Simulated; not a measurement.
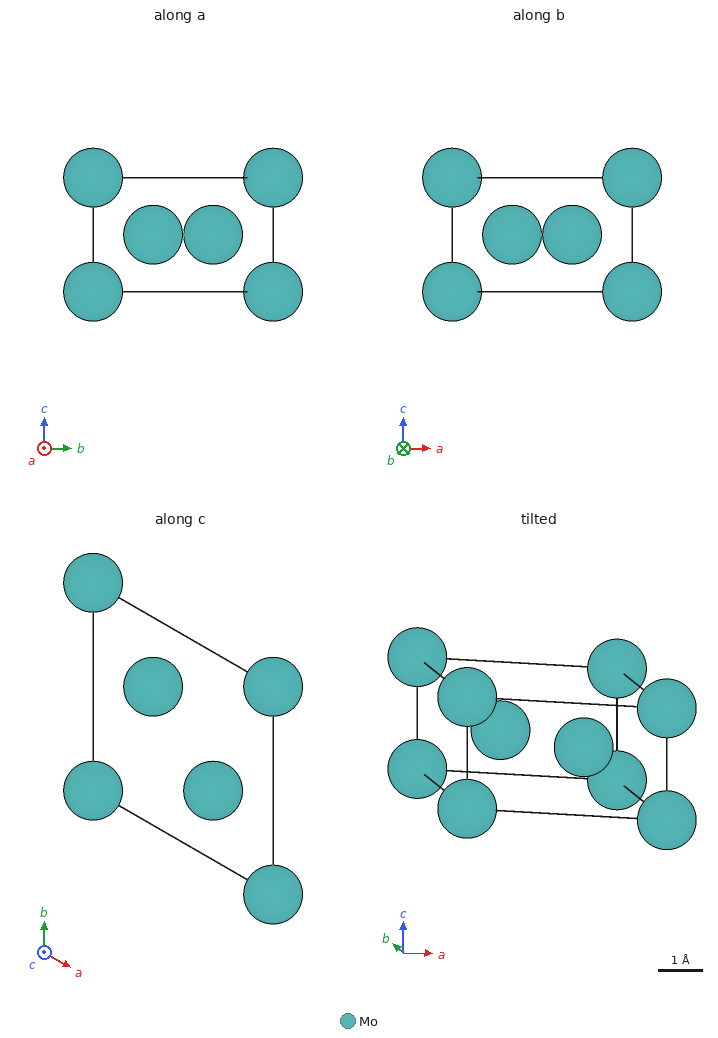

The image is a spheres-only drawing of a crystal, viewed along the a axis, along the b axis, along the c axis and slightly off an axis. The edges of the conventional unit cell are marked.

Lattice parameters: a = 4.798 Å, b = 4.798 Å, c = 2.633 Å, α = 90.00°, β = 90.00°, γ = 120.00°.

Express the structure as a table of Wyckoff sites.

Space group P6/mmm (No. 191).
| atom | site | x | y | z |
| --- | --- | --- | --- | --- |
| Mo | 1a | 0.0000 | 0.0000 | 0.0000 |
| Mo | 2d | 0.3333 | 0.6667 | 0.5000 |

It derives from a structure type filled with this element by a generator (whether the element takes this form wasn't checked). Earlier steps of the study may have refined or changed the cell and positions. An electronic-structure calculation with the program was run on it.

At this level of theory the cell isn't at rest (stretched, at -23 GPa), so its distances can differ from those at equilibrium, the more so the softer the solid.

Cost: the PBEsol equation of state behind this (3 atoms in its input) needed 3.2 s of wall time on 2 threads (processor not recorded). The program was a development build.
